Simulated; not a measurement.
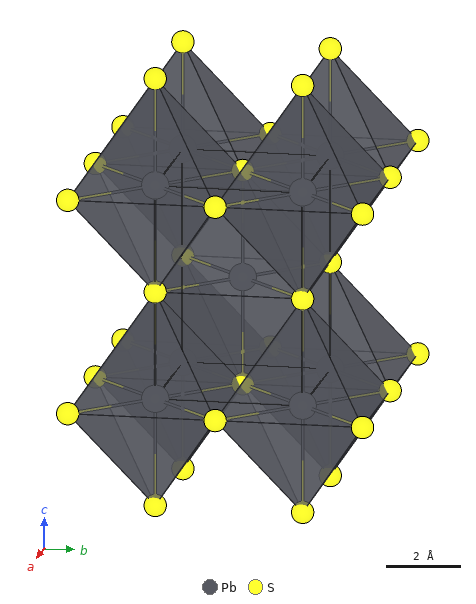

The structure above is drawn in polyhedral style and viewed slightly off an axis. The lines enclose the conventional unit cell; boundary atoms appear with their images. A few atoms beyond the faces are included.

PbS, space group I4/mmm (No. 139), a = 4.098 Å, b = 4.098 Å, c = 6.020 Å, α = 90.00°, β = 90.00°, γ = 90.00°. Origin of the cell: a structure type filled with these elements by a generator (whether the compound takes this form wasn't checked). The cell was then strained or its atoms displaced on purpose. The program was used for an electronic-structure calculation on it.

This one geometry was computed with an electronic-structure code (DFT, plane waves, PAW) at four levels of theory: PBE, r2SCAN with spin-orbit coupling, HSE06 and r2SCAN. It was relaxed with r2SCAN and then strained.

### Which level gives the highest pressure at this volume, and what does that say about its equilibrium volume?

Highest: PBE (4.6 GPa), which points to the largest equilibrium volume. Lowest, with the smallest volume: r2SCAN with spin-orbit coupling (3.1 GPa) and HSE06 (3.4 GPa). Levels within 0.5 GPa of each other can't be told apart.

### How does the band gap change with the level of theory?

r2SCAN with spin-orbit coupling: a gap of 0.05 eV, direct; PBE: a gap of 0.19 eV, direct; r2SCAN: a gap of 0.44 eV, direct; HSE06: a gap of 0.60 eV, direct.

### Collect the results in a table.

| level | cutoff (eV) | k-mesh of the run's cell | gap (eV) | pressure (GPa) |
| --- | --- | --- | --- | --- |
| PBE | 420 | 8×8×8 | 0.19 | 4.6 |
| r2SCAN with spin-orbit coupling | 500 | 8×8×8 | 0.05 | 3.1 |
| HSE06 | 420 | 6×6×6 | 0.60 | 3.4 |
| r2SCAN | 500 | 8×8×8 | 0.44 | 3.7 |

Gaps are taken on the k-mesh, the band path or extra points of each run.

Time and hardware: 4 timed runs behind this (inputs of 2 atoms) took 1.1 to 32 s of wall time each, on 2 threads of AMD EPYC 7R13 (Zen 3), plus one NVIDIA H100 GPU for 2 of the runs. Among them: PBE single point, 1.1 s on 2 threads; r2SCAN single point, 2.7 s on 2 threads; HSE06 single point, 32 s on one NVIDIA H100 GPU, with 2 threads. Each time covers all that its run computed. The hosts were shared, and the program was a development build.
